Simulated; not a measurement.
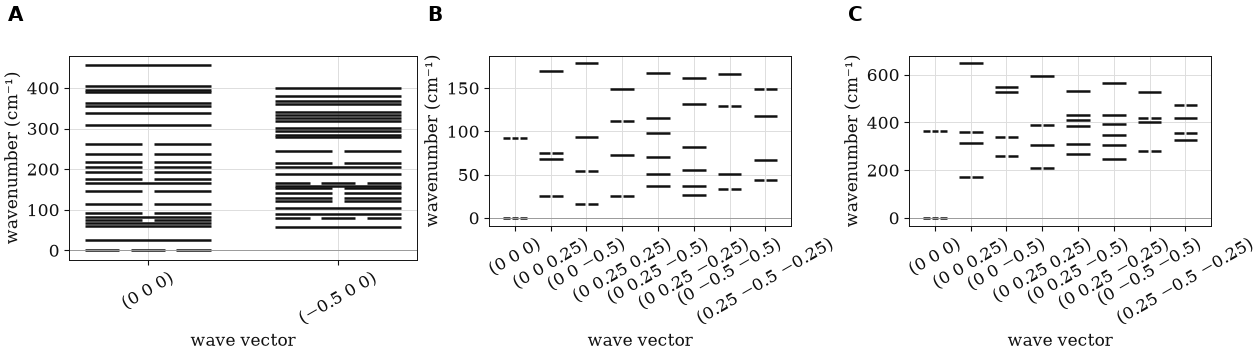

Each panel shows the phonon frequencies at several wave vectors (in fractions of the reciprocal vectors of the given cell) for one of these solids: AgCl, Fm-3m (No. 225), 22.1 Å³/atom; LiCl, Pmc2_1 (No. 26), 20.9 Å³/atom; MgO, Fm-3m (No. 225), 9.6 Å³/atom.

How it was computed, with an electronic-structure code: harmonic phonon frequencies at the irreducible points of a q mesh with atoms at rest in the given cell, q in fractions of the reciprocal cell vectors, no long-range term at q = 0, imaginary frequencies are negative, the first points where there are many; plane waves with PAW datasets. Level: PBE, no spin polarisation.

Match the panels to the solids.

A is LiCl (modes from 0.0 to 456.5 cm⁻¹); B is AgCl (modes from 0.0 to 178.4 cm⁻¹); C is MgO (modes from 0.0 to 647.2 cm⁻¹).

For LiCl, limits of the calculation: vibrations at or below zero.

Run times: 3 timed runs behind this (PBE phonon) took 5.7 to 24 min of wall time each, on one thread of Arm Neoverse V1. The hosts were shared, so the times are rough. The program was a development build.
